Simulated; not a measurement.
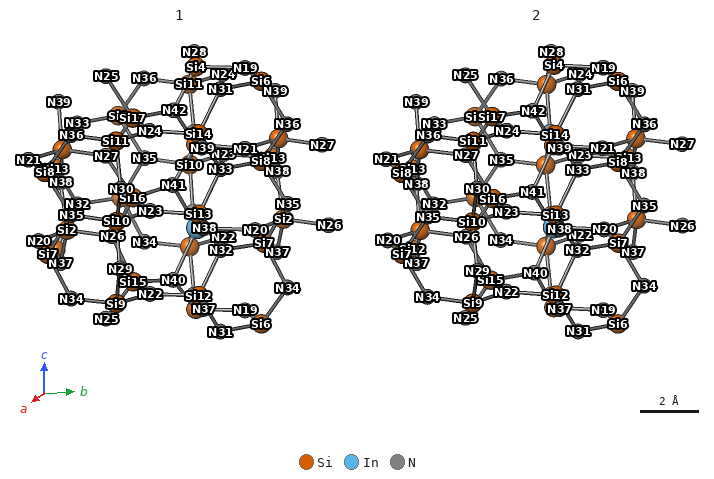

Two geometries of a defect cell of composition Si17InN24, drawn at one scale. One is the start of a relaxation, the other its converged end. A ball-and-stick model of the atoms within 5.8 Å of the atom that moves most (axes of the cell of the calculation (origin shifted)), seen slightly off an axis.

Method: DFT, PBEsol, PAW, plane waves. (plane-wave cutoff 420 eV; k-point mesh 1 × 1 × 1; mesh shifted by (0.25, 0.25, 0.25); collinear spin; atoms relaxed in a fixed cell; force threshold 0.03 eV/Å; at most 80 steps)

Question: Which one is relaxed?

Answer: Structure 1 is the relaxed one. Over 5 accepted moves (7 points after the start) the energy falls by 7.226 eV per cell of the calculation. The largest force component goes from 17 to 0.0089 eV/Å. The line search rejected the trial steps at points 3, 5 of the run, counted from 0. The largest moves, 0.30 Å, are those of N atoms. Largest moves by element: N 0.30 Å, Si 0.14 Å, In 0.14 Å. The cell doesn't change. Some distances before and after: In–N 1.663 → 2.026 Å, In–N 1.722 → 1.989 Å, In–N 1.745 → 1.989 Å, In–N 1.787 → 2.019 Å. Bond angles that change, for instance: Si–N–Si 120.7° → 136.3°, Si–N–Si 121.8° → 136.1°, Si–N–Si 111.9° → 123.7°.

Limits of the set-up: the periodic images lie only 7.6 Å apart, so the values are limited by the cell's size.

The PBEsol relaxation behind this (42 atoms in its input) took 7.5 s of wall time on one NVIDIA GB300 GPU, with 8 threads of Arm Neoverse V2. Command: `dft run in.yaml --threads 8 --pin off --max-ram 118750MiB --runs-dir r --events-out ev --progress --plain --backend cuda --devices 0,`. The host was shared, so the time is rough. The program was a development build.
